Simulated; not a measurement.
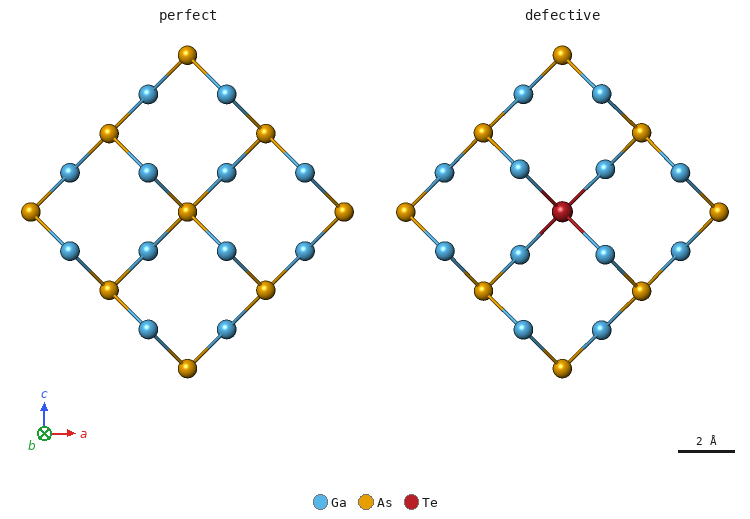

Left: perfect GaAs. Right: the same region with one point defect, after relaxing the atoms in a supercell of 64 sites. The picture is a ball-and-stick view of the atoms within 6.0 Å of one point, in a slice 4.2 Å thick across the line of sight, seen along the b axis.

Level of theory: DFT, PBEsol, PAW, plane waves. Set-up: plane-wave cutoff 420 eV; k-point mesh 1 × 1 × 1; mesh shifted by (0.25, 0.25, 0.25); no spin polarisation. Fermi-Dirac smearing of 0.01 eV. A uniform background neutralises the charged cell. The axes drawn are those of the host's conventional cell.

### Which defect is it?

An arsenic atom is replaced by tellurium.

The charge state of the cell is +1.

### How does the lattice respond?

In the host the As atom has 4 Ga at 2.45 Å; the Te atom ends with 4 Ga at 2.66 to 2.68 Å. Of the host's atoms, a gallium atom moves furthest from its site, by 0.22 Å.

Limits of the set-up: the cell is charged, on a uniform background, and energies carry no finite-size correction.

The PBEsol relaxation behind this (64 atoms in its input) took 3.9 s of wall time on one NVIDIA GB200 GPU, with 8 threads of Arm Neoverse V2. The machine was shared, so the time is rough. The program was a development build.
